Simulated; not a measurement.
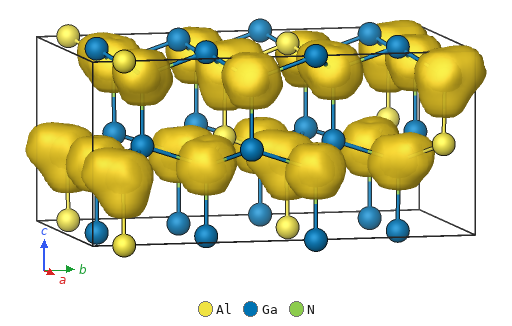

The picture shows: AlGa$_{3}$N$_{4}$. Isosurface of the ELF at 0.75 (yellow), seen slightly off an axis. Only the valence region is drawn (cores and ρ < 0.01 e/Å³ removed). Sticks mark near contacts.

Space group Cmc2₁; a generated structure, not necessarily the stable one.

Computed with an electronic-structure code, DFT HSE06, scalar-relativistic, plane waves, PAW.

```yaml
crystal:
  lattice:
    - [3.16444, 5.48097, 0.00000]
    - [-9.48986, 5.47897, 0.00000]
    - [0.00000, 0.00000, 5.14154]
  atoms:
    - { symbol: Al, position: [0.50000, 0.58258, 0.99837] }
    - { symbol: Al, position: [0.00000, 0.08258, 0.99837] }
    - { symbol: Ga, position: [0.75165, 0.83366, 0.99898] }
    - { symbol: Ga, position: [0.25165, 0.33366, 0.99898] }
    - { symbol: Ga, position: [0.00000, 0.58371, 0.99873] }
    - { symbol: Ga, position: [0.50000, 0.08371, 0.99873] }
    - { symbol: Ga, position: [0.24835, 0.83366, 0.99898] }
    - { symbol: Ga, position: [0.74835, 0.33366, 0.99898] }
    - { symbol: Al, position: [0.00000, 0.91742, 0.49837] }
    - { symbol: Al, position: [0.50000, 0.41742, 0.49837] }
    - { symbol: Ga, position: [0.74835, 0.66634, 0.49898] }
    - { symbol: Ga, position: [0.24835, 0.16634, 0.49898] }
    - { symbol: Ga, position: [0.50000, 0.91629, 0.49873] }
    - { symbol: Ga, position: [0.00000, 0.41629, 0.49873] }
    - { symbol: Ga, position: [0.25165, 0.66634, 0.49898] }
    - { symbol: Ga, position: [0.75165, 0.16634, 0.49898] }
    - { symbol: N, position: [0.50000, 0.57976, 0.36874] }
    - { symbol: N, position: [0.00000, 0.07976, 0.36874] }
    - { symbol: N, position: [0.75543, 0.83483, 0.37942] }
    - { symbol: N, position: [0.25543, 0.33483, 0.37942] }
    - { symbol: N, position: [0.00000, 0.58356, 0.37736] }
    - { symbol: N, position: [0.50000, 0.08356, 0.37736] }
    - { symbol: N, position: [0.24457, 0.83483, 0.37942] }
    - { symbol: N, position: [0.74457, 0.33483, 0.37942] }
    - { symbol: N, position: [0.00000, 0.92024, 0.86874] }
    - { symbol: N, position: [0.50000, 0.42024, 0.86874] }
    - { symbol: N, position: [0.74457, 0.66517, 0.87942] }
    - { symbol: N, position: [0.24457, 0.16517, 0.87942] }
    - { symbol: N, position: [0.50000, 0.91644, 0.87736] }
    - { symbol: N, position: [0.00000, 0.41644, 0.87736] }
    - { symbol: N, position: [0.25543, 0.66517, 0.87942] }
    - { symbol: N, position: [0.75543, 0.16517, 0.87942] }
```

Q: Identify the bonds, lone pairs and shells in this picture.

A: The surface consists of twelve regions on N in which the atom's valence shell and bonds are merged and four regions wrapped around N (the valence shell of each), counted in one cell of 32 atoms. Regions shared between cells count once.

Values along some short contacts:
Al–N (1.89 Å): the ELF peaks at about 0.90 between the atoms; a polar covalent bond. Ga–N (1.94 Å): the ELF peaks at about 0.85 in the valence shell of N, 0.7 Å from its nucleus, and is about 0.50 at the midpoint.

Q: Does the calculation give a band gap?

A: It is gapped, with a Kohn–Sham gap of 3.7 eV on the k-point mesh (the band edges may lie off the mesh, which would make the gap smaller).

The run behind this (16 atoms in its input) took 2.4 min on 4 threads of Intel Xeon Platinum 8375C (Ice Lake), with a peak memory of 5.4 GiB. The command was `dft run input.yaml --threads 4 --pin off --max-ram 10240MiB --backend cpu --events-out ev --progress --plain --runs-dir out`. The host was shared, and the program was a development build.
